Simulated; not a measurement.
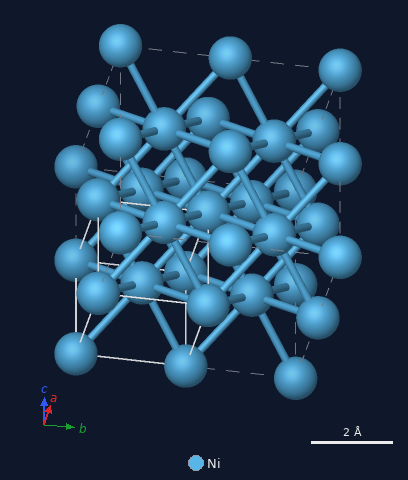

Crystal structure, ball-and-stick style, seen from a general direction. A block of 2×2×2 cells is shown, with one conventional unit cell in solid outline.

Ni, space group Im-3m (No. 229), a = 2.80 Å, b = 2.80 Å, c = 2.80 Å, α = 90.00°, β = 90.00°, γ = 90.00°.

Run with an electronic-structure code, DFT PBE, scalar-relativistic, plane waves, PAW and these settings: a basis cut at 420 eV, k-points about 0.16 Å⁻¹ apart, Gaussian smearing of 0.05 eV, collinear spins.

How large a gap does the method give, if there is one?

Answer. No gap: in this calculation bands cross the Fermi level.

Would the cell expand or shrink if it could?

Answer. The computed pressure is -2.0 GPa (stretched: it would shrink).

The structure was taken from a structure type filled with this element by a generator (whether the element takes this form wasn't checked). Earlier steps of the study may have refined or changed the cell and positions. It was run through an electronic-structure code as a DFT input.

The PBE single point behind this (2 atoms in its input) took 2.4 min on 2 threads (processor not recorded). The program was a development build.
